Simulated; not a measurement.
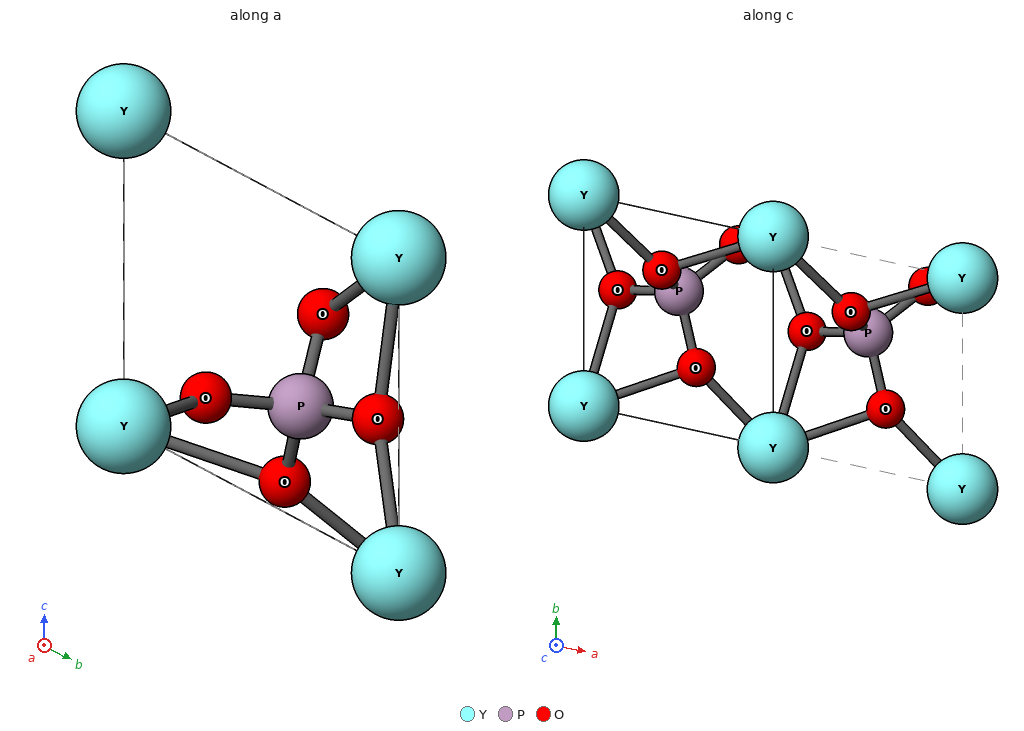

A ball-and-stick rendering, viewed along the a axis and along the c axis. The picture spans 2×1×1 cells, one unit cell being drawn with solid lines.

YPO$_{4}$, a = 3.90 Å, b = 4.68 Å, c = 4.75 Å, α = 116.24°, β = 99.19°, γ = 96.84°.

Setup: unnamed code, DFT, PBEsol, plane waves, PAW; a cutoff energy of 420 eV, k-points about 0.40 Å⁻¹ apart, Fermi-Dirac smearing of 0.05 eV, no spin polarisation.

**What is the band gap, if any?**

An insulator at this level, with a gap of 4.62 eV, indirect; the smallest direct gap is 4.83 eV.

The initial geometry was a structure type filled with these elements by a generator (whether the compound takes this form wasn't checked). Atoms and cell were optimised with the program, DFT, PBEsol, plane waves, PAW.

Time and hardware: the PBEsol relaxation behind this (6 atoms in its input) needed 5.3 min (wall time) on 2 threads of Arm Neoverse V2, with a peak memory of 0.45 GiB. The host was shared with other jobs. The program was a development build.
